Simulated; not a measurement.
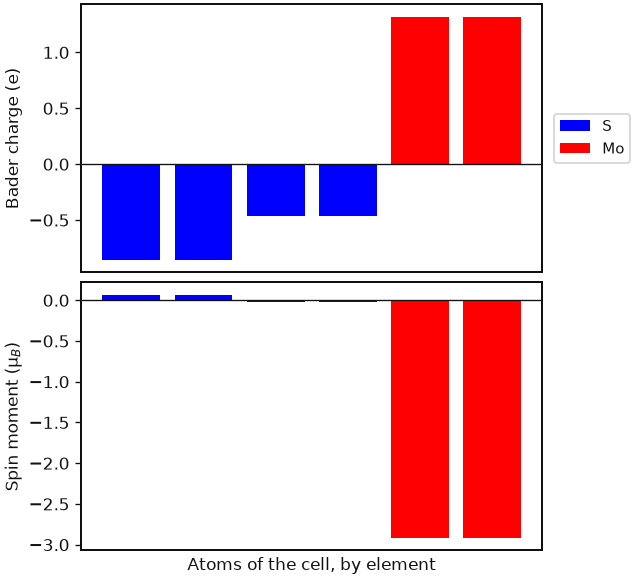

Bader charges of the atoms (positive: electrons lost), with their spin moments below.

The material is MoS₂, space group P4/nmm, 6 atoms in the cell, a structure borrowed from another compound.

Level of theory: DFT with HSE06, PAW plane waves, spin-polarised, 5×5×3 k mesh, 420 eV cutoff.

Which way does charge flow, and how much?

The Bader charges are Mo +1.32 e and S from −0.86 to −0.46 e. Electrons move from Mo to S, 2.6 e a cell.

Are all S atoms alike?

The charges of the S atoms differ by up to 0.40 e, so they sit on unlike sites.

Which atoms carry the moments, and how are they ordered?

The largest moments sit on Mo, up to 2.9 μB, all parallel; the cell's net moment is 5.7 μB.

The structure was built from a prototype or by substitution, so it need not be a known phase. The atoms aren't at rest in this cell (largest force 0.7 eV/Å), so the relaxed material can differ. The cell is at −9 GPa in this functional.

Time and hardware: the run behind this (6 atoms in its input) needed 1.9 min (wall time) on 2 threads (processor not recorded). The program was a development build.
